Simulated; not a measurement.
# HfS2: single-point calculation (part 1 of 2)

- system: HfS2 (3 atoms in the cell)
- method: DFT, HSE06, plane waves, PAW, no spin polarisation (unnamed code)

The structure was built on a prototype by a generator. The geometry comes from this level: r2scan-rvv10.

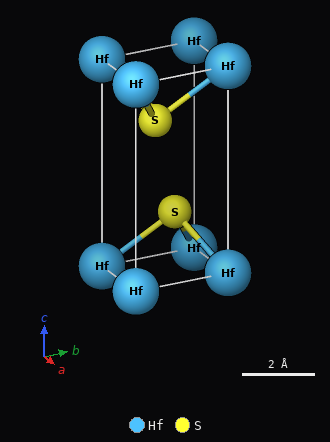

Fig. 1: The structure as given in the input (ball-and-stick view of the cell of the calculation, seen slightly off an axis). Near neighbours in the crystal (not all of them lie inside the picture): Hf has 6 S at 2.54 Å; S has 3 Hf at 2.54 Å.

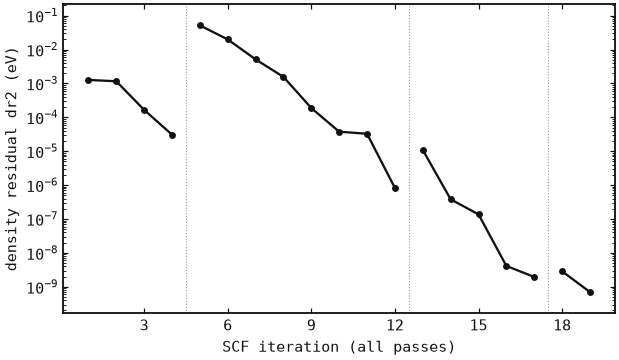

Fig. 2: Convergence of the self-consistent field: density residual dr2 against the SCF iteration. The run starts with a semilocal functional; after that each stretch between dotted lines is one SCF of the hybrid functional between two exact rebuilds of the exchange operator by the outer loop. Early passes are stopped at a loose threshold. The passes take 4, 8, 5 and 2 iterations.

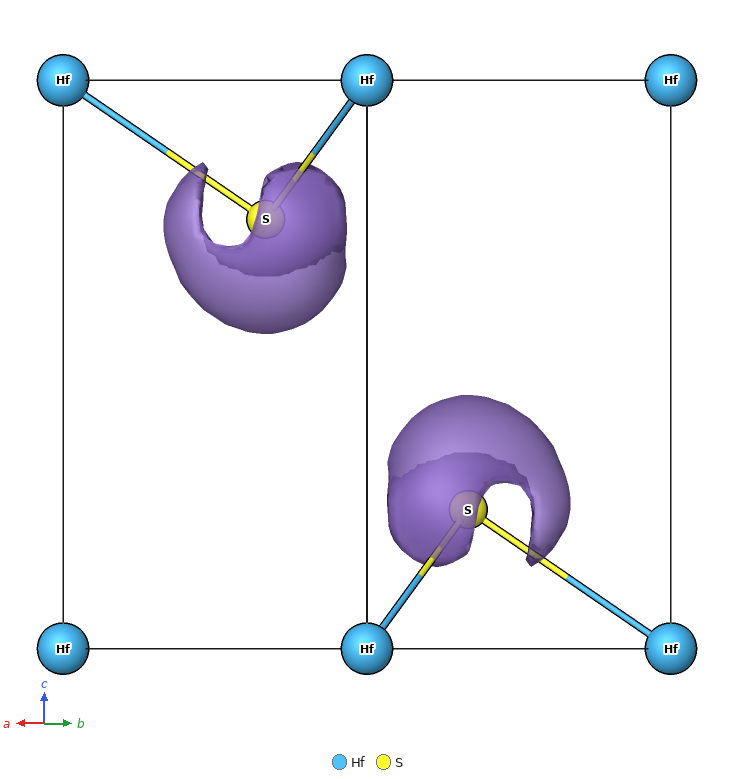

Fig. 3: Isosurface of the ELF at 0.85 (purple), seen along [110]. Core shells and regions of very low density are left out. Sticks mark near contacts. The outline is the cell set on symmetry axes. Profiles from the grid: Hf–S (2.54 Å): the ELF is about 0.40 at the midpoint. In a PAW calculation such maps are meaningful between the atoms, not at the nuclei.

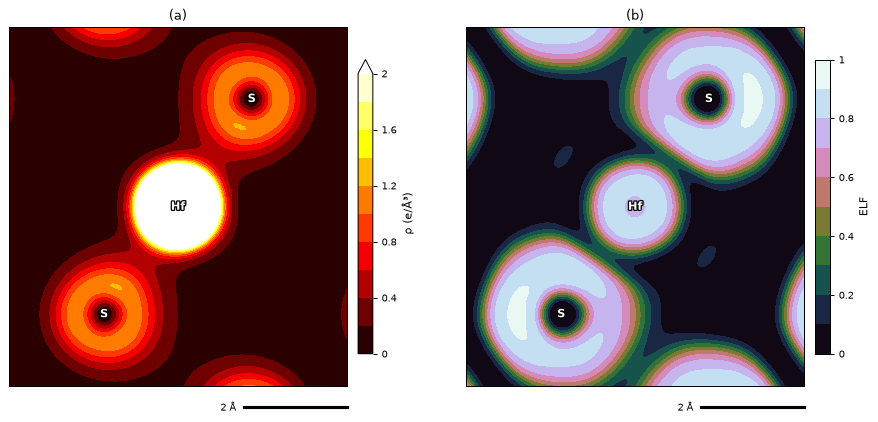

Fig. 4: (a) valence charge density (pseudo); (b) ELF on the (110) plane of the conventional cell. Atoms in the plane: Hf and S. Hf–S (2.54 Å): ρ at the midpoint is about 0.47 e/Å³; the ELF is about 0.40 at the midpoint. Away from the nuclei the density in this plane falls to 0.009 e/Å³ at its lowest. The strong features right at Hf lie inside the PAW spheres (semicore, d or f shells) and say nothing about bonding.

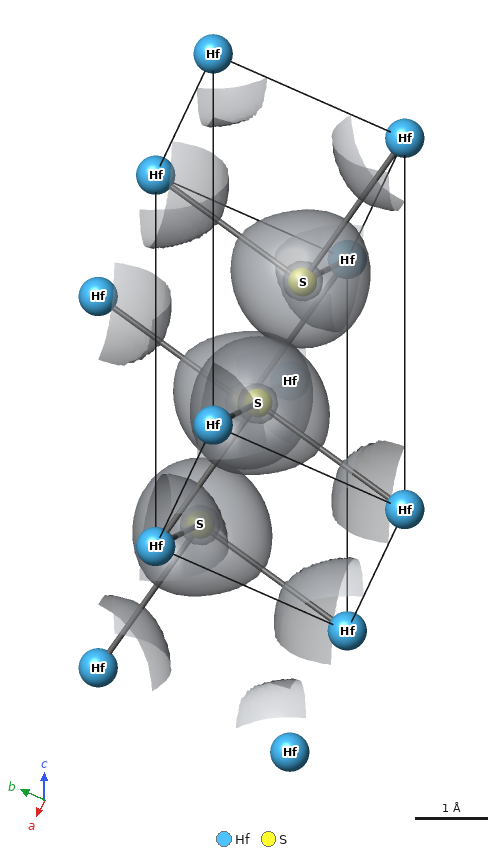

Fig. 5: Isosurface of the valence electron density at 0.6 e/Å³ (grey), seen at an oblique angle. Sticks mark near contacts. The outline is the cell set on symmetry axes. At this value the density breaks into separate islands; it holds about 75 % of the electrons treated as valence (semicore included). It is pinched off along the Hf–S (2.54 Å) contacts. On the grid the lowest density along these lines, outside the cores, is 0.47 e/Å³ (Hf–S, 2.54 Å).

These pictures come from the run below.

Input
```yaml
crystal:
  lattice:
    - [3.6302959531, 0.0, 0.0]
    - [-1.8151479765, 3.1439285187, 0.0]
    - [0.0, 0.0, 5.878358189]
  atoms:
    - { symbol: Hf, position: [0.0, 0.0, 0.0] }
    - { symbol: S, position: [0.3333333333, 0.6666666667, 0.2446279697] }
    - { symbol: S, position: [0.6666666667, 0.3333333333, 0.7553720303] }
kpoints:
  mp_grid: { grid: [6, 6, 2] }
hamiltonian:
  xc: hse06
scf:
  occupations: { method: fixed }
  n_extra_bands: 4
output:
  forces: true
  stress: true
  eigenvalues: true
  write_density: true
  write_potential: true
  elf: true
  volumetric_format: npy
```

Launch command:
```bash
dft run input.yaml --threads 4 --pin off --max-ram 3686MiB --backend cpu --events-out ev --progress --plain --runs-dir out
```

The program's output
```
Warning: output.stress: scf.convergence.dr2_threshold = 1e-7 eV (the SCF's general default) is looser than the 3e-10 eV advised for a printed stress (1e-10 eV for each atom of the cell: 3). What an SCF threshold leaves in a stress goes as its square root, and in the free energy as the threshold itself, and one threshold admits the most on a small cell: of the crystals measured, under no hybrid functional and no lock of the moments, on runs that ended without the residual-converged pass, on stresses that held no estimate of that error, the worst erred by over 100 MPa in a component at 1e-7 eV an atom and by under 5 at 1e-10. Set scf.convergence.dr2_threshold to 3e-10 eV or tighter. The threshold is an SCF's pass mark: one that does not reach it within its budget of iterations ends unconverged, or closes short of it on a stop that the run arms, and scf.convergence.dr2_threshold's page says what that costs each kind of run
Warning: output.stress: scf.exx.energy_threshold = 1e-6 eV is looser than the 3e-8 eV advised for a stress under a hybrid functional (1e-8 eV for each atom of the cell: 3). Every SCF of the exchange loop can meet its threshold on dr2 while the loop round them stops early: no threshold on dr2 bounds what that leaves in the stress. Set scf.exx.energy_threshold to 3e-8 eV or tighter. The threshold is the loop's pass mark: a loop that does not reach it within its budget of cycles ends unconverged, and scf.exx.energy_threshold's page has the law
scf.n_extra_bands = 4 over 19 filled bands (N_el = 38.0): the run solves 23 bands
Engine: dft, aarch64-unknown-linux-gnu
Pseudopotentials: kind: paw
Pseudopotential: Hf, paw, valence charge 26, recommended cutoff 420 eV (normal), Hf.paw
Pseudopotential: S, paw, valence charge 6, recommended cutoff 420 eV (normal), S.paw
Functional definition: HSE06
  parameter a = 0.25
  parameter omega = 0.11/bohr
  exchange = pbe_x - a*pbe_x_sr(omega) + a*exact_x_sr(omega)
  correlation = pbe_c
davidson cushion auto → on  (no smearing: the cushion is to keep the highest requested band from converging to the state above it; pin scf.eigensolver.cushion to override)
Crystal: 3 atoms, lattice volume = 67.092 Å³
Basis set: ecut = 420 eV, 1315 PW (Γ), exchange–correlation on 50×50×80 points (8 copies of the dense FFT grid, shifted against one another)
Bands: 23, of which v1, the nominal top of the filled ones, is band 19 counted from 1 (18 counted from 0)
Symmetry: 12 space group operations
Space group: P-3m1 (ITA 164), of the structure as read, at distance tolerance 4.1e-5 Å
k-points: 14 of 72
Non-local potential: Hf, projectors of the file, l = 0: 3, l = 1: 2, l = 2: 2, l = 3: 3
Non-local potential: S, projectors of the file, l = 0: 2, l = 1: 2, l = 2: 2
PAW form: soft (Blöchl's): semilocal exchange-correlation on the pseudo side does not see the compensation charge
PAW frozen core: Hf, regenerated for the run's functional, and the local potential with it (the file was generated under x = pbe(κ = 0.804, μ = 0.2195149727645171), c = pbe(β = 0.06672455060314922))
PAW frozen core: S, regenerated for the run's functional, and the local potential with it (the file was generated under x = pbe(κ = 0.804, μ = 0.2195149727645171), c = pbe(β = 0.06672455060314922))
PAW one-centre angular grid: Hf, 590 points (default); XC on 64 Gauss nodes
PAW one-centre angular grid: S, 110 points (default); XC on 64 Gauss nodes
Initial density: superposition of atomic densities (neutral atoms: chi_scale 0, normalization atom), corrected by the library's trained network
Initial wavefunctions: pseudopotential atomic-orbital guess
Functional: x = pbe(κ = 0.804, μ = 0.2195149727645171), c = pbe(β = 0.06672455060314922), warm-up for x = pbe(κ = 0.804, μ = 0.2195149727645171) + 0.25 (exact − pbe) at short range (hse, ω = 0.20786987370883472 Å⁻¹), c = pbe(β = 0.06672455060314922); HSE06 as pw.x's `hse` composes it (authors' and Libxc's form: `xc: wpbeh`)
SCF iter   1: F=—  HF=-17530.150481 eV  |F-HF|=—  |Δ(HF+E_count)|=         —  Δρ=1.69e-3  dr2=1.27e-3  ethr=1.77e-3  ⟨swp⟩=6.2  Hψ=1366  notcnv=0
preconditioner: auto → none  [insulator: Δε(μ)=1.025 eV  Ē_g=11.776 eV  n_scr=22 (ndim 8)  ℏωp=24.8 eV  f_vac=0.071]
SCF iter   2: F=—  HF=-17530.151075 eV  |F-HF|=—  |Δ(HF+E_count)|=   5.94e-4  Δρ=9.32e-4  dr2=1.16e-3  ethr=3.35e-6  ⟨swp⟩=5.4  Hψ=1330  notcnv=0  defer=5
SCF iter   3: F=—  HF=-17530.150891 eV  |F-HF|=—  |Δ(HF+E_count)|=   1.85e-4  Δρ=6.13e-4  dr2=1.66e-4  ethr=3.05e-6  ⟨swp⟩=4.0  Hψ=823  notcnv=0  defer=2
SCF iter   4: F=-17530.151065 eV  HF=-17530.151058 eV  |F-HF|=6.21e-6  |Δ(HF+E_count)|=   1.68e-4  Δρ=2.45e-4  dr2=3.08e-5  ethr=4.38e-7  ⟨swp⟩=3.1  Hψ=907  notcnv=0  defer=1
SCF 1 stopped early in 4 iterations: F = -17530.151065 eV  dr2 = 3.08e-5
  greatest PAW one-centre occupation: 0.999 electrons in one spin orbital (limit 2), on the Hf atom at site 0 (counted from 0), in its partial waves of l = 0
Initial density: handed on by an earlier stage of this run
Initial wavefunctions: those handed on with the density
Functional: x = pbe(κ = 0.804, μ = 0.2195149727645171) + 0.25 (exact − pbe) at short range (hse, ω = 0.20786987370883472 Å⁻¹), c = pbe(β = 0.06672455060314922); HSE06 as pw.x's `hse` composes it (authors' and Libxc's form: `xc: wpbeh`)
Exchange kernel: α = 0.2500, screened, ω = 0.2079 Å⁻¹, Wigner–Seitz truncation, v(0) = 1020.2634 eV·Å³, q-mesh 6×6×2, nearest image of the exchange supercell L = 11.76 Å, pair-density grid 15×15×25, without the augmentation charges, whose exchange is taken in its separable form by FFT convolution over the k-point mesh (sized by the pseudopotential files, 24×24×40 at the most), smooth part of the exact exchange by density-matrix convolution
Frozen-core exchange: fock
```

Cost: the HSE06 single point behind this (3 atoms in its input) took 12 s of wall time on 4 threads of Arm Neoverse V2. The host was shared with other jobs. The unnamed code was a development build.
